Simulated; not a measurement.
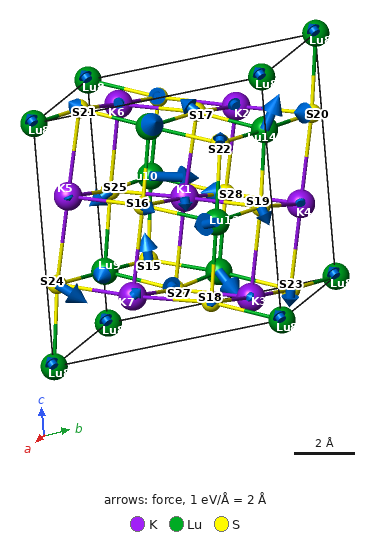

Starting geometry of a crystal of KLuS$_{2}$ (a generated structure, set up in P1) with the computed forces as blue arrows. The picture is a ball-and-stick view of the cell of the calculation, seen slightly off an axis.

Level of theory: DFT PBE+U, scalar-relativistic, plane waves, PAW. (plane-wave cutoff 420 eV; k-point mesh 2 × 2 × 2; occupations gaussian; smearing width 0.02 eV; mesh shifted by (0.5, 0.5, 0.5); U S 6.5 eV; no spin polarisation; atoms relaxed in a fixed cell; force threshold 0.03 eV/Å; at most 25 steps)

What follows when this structure is relaxed?

Answer. It isn't relaxed: the largest force vector, on a Lu atom, is 0.89 eV/Å. The atoms end up moving mostly along the starting forces (cosine between the two patterns 0.87). The energy falls by 0.346 eV per cell of the calculation in 2 accepted moves (3 points after the start). Largest force component: 0.78 eV/Å at the start, 0.0013 eV/Å at the end. The line search rejected the trial step at point 1 of the run, counted from 0. The largest move is that of a Lu atom, 0.11 Å along [−1 2 −1]. By element the largest moves are Lu 0.11 Å, S 0.10 Å, K 0.09 Å. The lattice vectors keep their values. Among the contacts that change: Lu–S 2.873 → 2.750 Å, Lu–S 2.647 → 2.750 Å, K–S 3.311 → 3.213 Å, Lu–S 2.846 → 2.750 Å. Among the angles between lasting bonds that change: S–Lu–S 90.8° → 85.3°, S–Lu–S 174.9° → 180.0°, S–Lu–S 90.1° → 85.3°. The space group (tolerance 0.01 Å) goes from P1 (No. 1) to R-3m (No. 166). The run took 48 s on 8 threads of Intel(R) Xeon(R) 6975P-C (Granite Rapids), on a shared host, peak memory 3 GiB.
